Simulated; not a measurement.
# Molecular dynamics, with input and output: EuS (part 7 of 7)

EuS (disordered cell, 18 atoms in the cell); DFT PBE, scalar-relativistic, plane waves, PAW, spin-polarised; cutoff 420 eV, 1×1×1 k-mesh, Gaussian smearing of 0.1 eV, collinear spins. It belongs to a series of runs on one base structure; here: melt, thermostat set to 2200 K.

Geometry of the input (Å; fractional positions):
```
7.8674  0.0000  0.0000
0.0000  7.8674  0.0000
0.0000  0.0000  7.8674
Eu 0.8472  0.4010  0.6176
Eu 0.4858  0.6402  0.3283
Eu 0.8491  -0.0600  0.5094
Eu 0.2964  0.4194  0.7185
Eu -0.0114  0.9720  0.0104
Eu 0.4425  0.1542  0.3008
Eu 0.4689  0.9314  0.8758
Eu 0.0812  0.4943  0.2283
Eu 0.7223  0.5495  -0.0236
S  0.9726  0.3021  0.9316
S  0.1068  0.2077  0.4457
S  1.0060  0.7231  0.7476
S  0.7338  0.4041  0.2925
S  0.5606  0.6610  0.6664
S  0.3884  0.4050  1.0509
S  0.6977  0.8794  0.1658
S  0.5696  0.1648  0.6363
S  0.2605  0.8544  0.1720
```

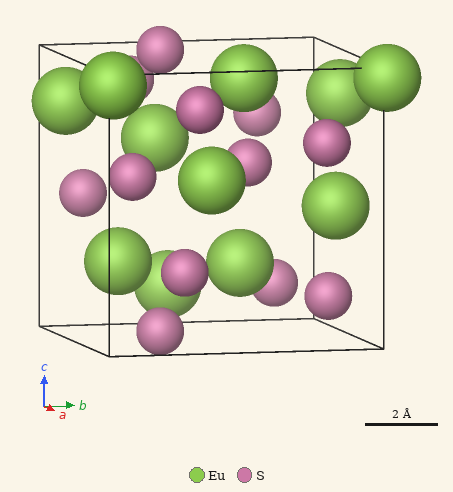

Fig. 1: The geometry at step 138 of the log (spheres-only view of the cell of the calculation, seen slightly off an axis).

Trajectory as extended XYZ, continued:
```
18
Lattice="7.8674 0.0000 0.0000 0.0000 7.8674 0.0000 0.0000 0.0000 7.8674" Properties=species:S:1:pos:R:3:forces:R:3 step=126 time_fs=378.0 energy=-87042.76930 temperature=2519.5 pressure_GPa=6.33
Eu    6.9012    3.2610    4.6417   -1.4667  -1.7081  -1.9941
Eu    4.0121    4.9440    2.0144   -1.1733  -1.1488   1.1114
Eu    5.9861   -0.8115    3.8220    1.4051   0.2099   0.3922
Eu    2.4743    2.6543    5.5329   -0.9967   2.0569  -3.7962
Eu   -0.2980    7.9232   -0.2824    0.0347  -0.7700   0.4696
Eu    3.3001    1.2652    2.2567   -0.4906  -1.1910   0.2966
Eu    3.5933    7.6361    6.7618   -0.4106  -0.9345  -0.3006
Eu    0.7323    3.5805    1.3791    0.6466   0.6386   1.5358
Eu    5.9677    4.3752   -0.3990   -2.2520   0.2682   0.2366
S     8.0479    2.6832    6.9681   -0.7316  -1.0268  -0.6983
S     0.7280    1.0319    3.8952    0.4278   0.6313  -0.2817
S     7.4492    5.4940    5.7449    1.6662   2.9775  -0.4477
S     5.8732    2.5274    1.5885    0.7477   0.9016   1.2574
S     4.2427    5.0801    5.1449   -0.3240  -0.0290  -0.5685
S     3.1978    2.5368    7.7461    0.9858   0.4348   3.5870
S     5.0734    7.1955    1.1232    1.1592  -0.1285  -0.6875
S     4.6521    1.4267    4.6356    0.7530  -0.7491   0.6358
S     1.6414    6.5565    1.4326    0.0194  -0.4334  -0.7477
18
Lattice="7.8674 0.0000 0.0000 0.0000 7.8674 0.0000 0.0000 0.0000 7.8674" Properties=species:S:1:pos:R:3:forces:R:3 step=132 time_fs=396.0 energy=-87042.41484 temperature=2076.8 pressure_GPa=6.60
Eu    6.8705    3.2448    4.7201   -0.4606   0.1927  -2.6598
Eu    3.9626    4.8897    2.0485   -1.4323  -0.9823   0.8379
Eu    5.9011   -0.8057    3.7906    2.1035   0.1588   1.2662
Eu    2.5574    2.6249    5.5500   -0.9255   1.7905  -3.5565
Eu   -0.3407    7.9962   -0.3111    0.2658  -1.0819   0.9015
Eu    3.3395    1.3540    2.1984   -0.3498  -2.4566   2.1024
Eu    3.6926    7.6734    6.7492   -0.2737  -1.2178   0.0513
Eu    0.6810    3.5507    1.2151    1.1076   1.1091   3.2332
Eu    6.0148    4.3440   -0.4300   -1.7281   1.1719  -0.3413
S     8.0485    2.6763    6.8990   -0.4957  -1.0542  -1.2936
S     0.7537    1.0109    3.8494    0.6523   1.1586  -0.3366
S     7.6744    5.9422    5.7830   -0.3638  -0.1222  -0.2676
S     5.8166    2.5947    1.7501    1.1273   1.1813   0.4217
S     4.2915    5.0356    4.9547   -0.1453  -0.0611   0.1087
S     3.1147    2.4279    7.8582    0.6724   1.0704   1.1828
S     5.1765    7.0551    1.2627    0.3300   0.5440  -1.9379
S     4.8257    1.5072    4.6302   -0.3111  -1.0379   0.9711
S     1.5614    6.4280    1.4303    0.2271  -0.3635  -0.6831
18
Lattice="7.8674 0.0000 0.0000 0.0000 7.8674 0.0000 0.0000 0.0000 7.8674" Properties=species:S:1:pos:R:3:forces:R:3 step=138 time_fs=414.0 energy=-87042.07613 temperature=2325.3 pressure_GPa=7.10
Eu    6.8495    3.2007    4.7280   -0.5361   0.9582  -2.8623
Eu    3.9108    4.7551    2.0661   -1.2174   0.0679   0.6227
Eu    5.8408   -0.8595    3.8114    2.2151  -0.2028   0.7854
Eu    2.5528    2.6592    5.4735   -0.3500   0.8873  -1.7792
Eu   -0.3234    8.0559   -0.3265   -0.2008  -1.5332   2.0488
Eu    3.3511    1.4012    2.1448    0.0838  -2.9109   2.3446
Eu    3.6936    7.6798    6.7088   -0.3810  -1.2440   0.4192
Eu    0.6670    3.5095    1.1555    0.5042   1.3402   3.2750
Eu    5.9893    4.3387   -0.4001   -1.1912   1.2950  -0.3221
S     7.9653    2.5776    6.8405    0.2409   0.0262  -0.5335
S     0.4810    1.1272    3.7500    1.6705   0.8043  -0.7885
S     7.7397    6.2753    5.7936   -0.7894  -1.7898  -1.0567
S     5.8562    2.6776    2.0552    0.5040   1.1152  -0.9960
S     4.3078    4.8845    4.9116   -0.1851   0.3839   0.3395
S     3.0101    2.6966    7.9823    1.0242   1.2528  -1.0025
S     5.2084    6.9585    1.2205   -0.1135   0.5014  -1.6144
S     4.9446    1.4113    4.6736   -1.8109  -0.6070   1.3360
S     1.4698    6.3553    1.2006    0.5328  -0.3447  -0.2161
18
Lattice="7.8674 0.0000 0.0000 0.0000 7.8674 0.0000 0.0000 0.0000 7.8674" Properties=species:S:1:pos:R:3:forces:R:3 step=144 time_fs=432.0 energy=-87041.66830 temperature=2068.7 pressure_GPa=7.50
Eu    6.8479    3.1724    4.6520   -0.7958   2.4626  -0.7018
Eu    3.8101    4.6876    2.1112   -0.6817   0.6784   0.8297
Eu    5.8225   -0.8675    3.7966    1.9176  -0.4973   0.1059
Eu    2.5602    2.6807    5.3783   -0.9102   0.1727  -0.4736
Eu   -0.3807    8.0269   -0.3071   -0.4485  -1.1965   2.5854
Eu    3.3802    1.4267    2.2125    0.1719  -1.8568   0.6374
Eu    3.7447    7.6525    6.6590   -1.0330  -0.9962   0.0336
Eu    0.6603    3.5534    1.1472    0.4297   0.8646   2.4432
Eu    5.9111    4.4035   -0.3331   -0.5213   0.4417  -0.8671
S     7.8669    2.4888    6.8505    0.5212   0.9494  -0.6032
S     0.2487    1.3513    3.5865    3.2445  -1.1283  -1.2918
S     7.7384    6.3315    5.8486   -0.9999  -2.1089  -2.3127
S     6.0094    2.7088    2.1341   -1.3955   1.1796  -1.9814
S     4.2060    4.7268    5.0428    0.5317   1.6338  -0.3144
S     3.0256    2.8941    7.9646    1.1627   0.1044  -0.3416
S     5.1375    6.8258    0.9230    0.0273   0.6664   0.4840
S     4.9754    1.4261    4.6993   -2.1961  -1.1478   1.1228
S     1.3113    6.2751    0.9386    0.9754  -0.2216   0.6456
```

Results in brief:

```tsv
quantity	value
outcome	finished
mean temperature over the second half	2400 K
trajectory	144 steps, 432 fs
ensemble	nvt_langevin
temperature in the input	2200 K
time step	3.0 fs
electrons treated	207
potential energy (free energy of the electrons) (last step)	−87041.6683 eV
Fermi energy (last step)	9.685 eV
gap on the k-point mesh (last step)	0.07 eV
net moment of the cell (last step)	63.00 μB
integrated absolute moment (last step)	64.40 μB
pressure (without the kinetic term) (last step)	6.45 GPa
largest force (length of the vector) (last step)	3.670 eV/Å
hardware	8 threads of Arm Neoverse V2, 24 GiB of memory available, shared host
wall time	11 min (CPU time 76 min)
peak memory	0.84 GiB
```

Notes:

The k-point mesh is coarse (a preliminary or cheap run), so energies and forces are approximate. The electronic state found may not be the lowest one. The program warns: the SCF threshold is loose for the printed forces; the SCF threshold is looser than advised for the printed stress. So coarse a mesh can miss the band edges, so the true gap of this method can be much smaller, or zero. Semilocal DFT without U tends to delocalise the f electrons of such compounds and to underestimate the gap. So short a trajectory is not equilibrated. The logged temperature at the start can lie below the typed one, since it is counted over all degrees of freedom.
